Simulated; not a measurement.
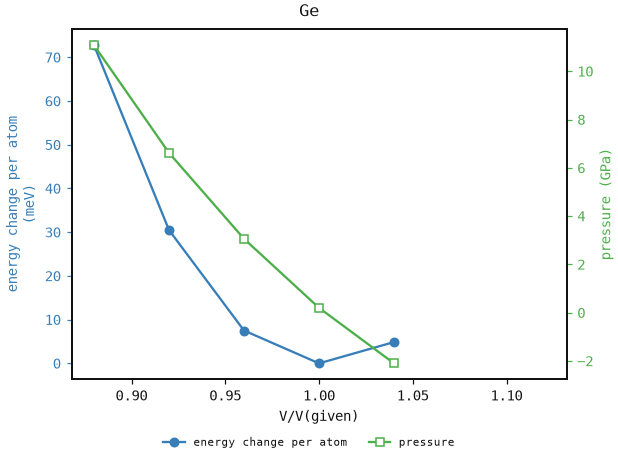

The plot gives the computed energy change per atom and pressure against V/V(given) for Ge, space group P6/mmm (No. 191).

Cell as given: a = 4.909 Å, b = 4.909 Å, c = 2.786 Å, α = 90.00°, β = 90.00°, γ = 120.00°; 3 atoms.

Calculation: plane-wave DFT, scalar-relativistic PAW made under PBE with cores redone for the functional, no dispersion; the given relaxed cell is scaled uniformly, energy at zero smearing counts from the unscaled cell, pressure at the given Fermi-Dirac smearing is positive in compression. Level: PBE, no spin polarisation.

- wave cutoff: 420 eV
- smearing width: 0.1 eV
- k mesh: 10×10×15

V(given) is 19.38 Å³/atom.

The points at V/V(given) 1.08 and 1.12 are left out of the plot. What values does the calculation give there?

```json
{"V/V(given)": "1.08", "energy change per atom (meV)": "19.74", "pressure (GPa)": "-3.96"}
{"V/V(given)": "1.12", "energy change per atom (meV)": "42.74", "pressure (GPa)": "-5.47"}
```

Run times: 7 timed runs behind this (PBE equation of state; inputs of 3 atoms) took 8.1 to 16 s of wall time each (median 15 s), on one thread (processor not recorded). The program was a development build.
